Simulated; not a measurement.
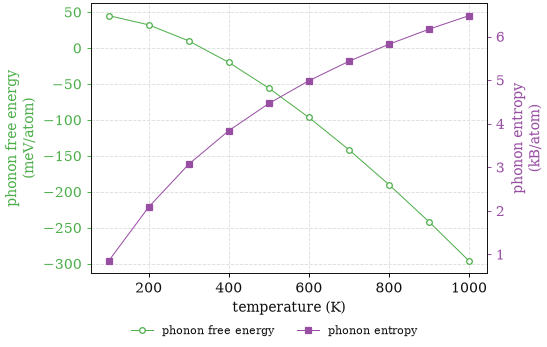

Plotted: phonon free energy and phonon entropy against temperature for Gd₂SO₂, space group P-3m1 (No. 164) (cell built by us, not taken from a database).

Starting cell:
```cif
data_structure
_symmetry_space_group_name_H-M 'P 1'
_symmetry_Int_Tables_number 1
_cell_length_a 3.8179
_cell_length_b 3.8179
_cell_length_c 6.5946
_cell_angle_alpha 90.000
_cell_angle_beta 90.000
_cell_angle_gamma 120.000
_cell_volume 83.25
loop_
_atom_site_label
_atom_site_type_symbol
_atom_site_fract_x
_atom_site_fract_y
_atom_site_fract_z
_atom_site_occupancy
Gd1 Gd 0.33333 0.66667 0.28074 1
Gd2 Gd 0.66667 0.33333 0.71926 1
O1 O 0.33333 0.66667 0.62948 1
O2 O 0.66667 0.33333 0.37052 1
S1 S 0.00000 0.00000 0.00000 1
```

Computed with an electronic-structure code: plane-wave density functional theory, PAW datasets, Gaussian smearing 0.05 eV: harmonic lattice thermodynamics at fixed volume from displacements in the supercell given; kB is Boltzmann's constant. Level: PBEsol, collinear spin. The state reached is ferromagnetic.

```csv
setting,value
PAW set,soft_2
wave cutoff,420 eV
symmetry use,detected
k mesh of unit cell,8×8×4
supercell,"(2, 2, 1)"
```

### What does the phonon free energy do across the range?

It falls from 45 meV/atom at temperature 100 K to −296 meV/atom at 1000 K.

### What does the phonon entropy do across the range?

It rises from 0.847 kB/atom at temperature 100 K to 6.480 kB/atom at 1000 K.

### What does the calculation give for the zero point phonon energy?

47.7 meV/atom.

Timing: the PBEsol phonon run behind this took 7.2 min of wall time on 4 threads of AMD EPYC 7R43 (Zen 3), with a peak memory of 2.8 GiB. The command was `dft run input.yaml --threads 4 --pin off --max-ram 8192MiB --backend cpu --events-out ev --progress --plain --runs-dir out`. The host was shared with other jobs. The program was a development build.
